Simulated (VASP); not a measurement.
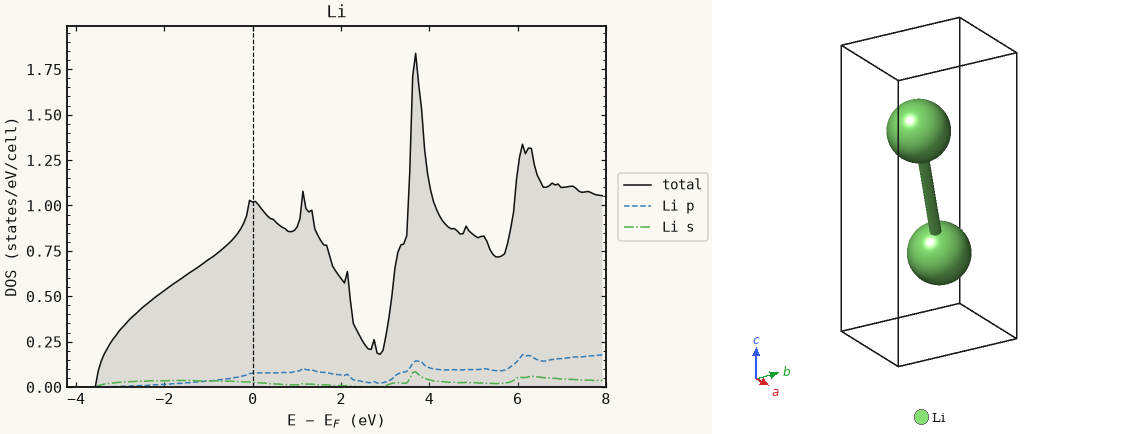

Density of states, beside the structure. Energies are counted from the Fermi level. The partial curves are projected inside the PAW spheres; the rest of the total lies in parts that aren't drawn and between the spheres.

System: hcp Li, space group P6_3/mmc, 2 atoms in the cell; a = 3.054 Å, c = 4.995 Å (hexagonal axes).

Level of theory: PBE, VASP PAW PBE potentials, release 64 (Li_sv), no spin polarisation, no spin-orbit coupling, 16×16×9 k mesh in the self-consistent step, 520 eV cutoff, Fermi-Dirac smearing of 0.05 eV; code VASP 6.6.1.

What is the density of states at the Fermi level?

Answer. It is a metal. The density of states at the Fermi level is about 0.99 per eV and cell (mean within 0.25 eV), or 0.49 per atom.

The density of states was taken on a 24×24×14 mesh with the tetrahedron method. This isn't the form of Li at room conditions, which is bcc.

Run time: the VASP run behind this (2 atoms in its input) needed 80 s of wall time on one MPI rank of Intel Xeon Platinum 8488C (Sapphire Rapids). Launch command: `mpirun -np 1 vasp_std > vasp.out`. The host was shared, so the time is rough.
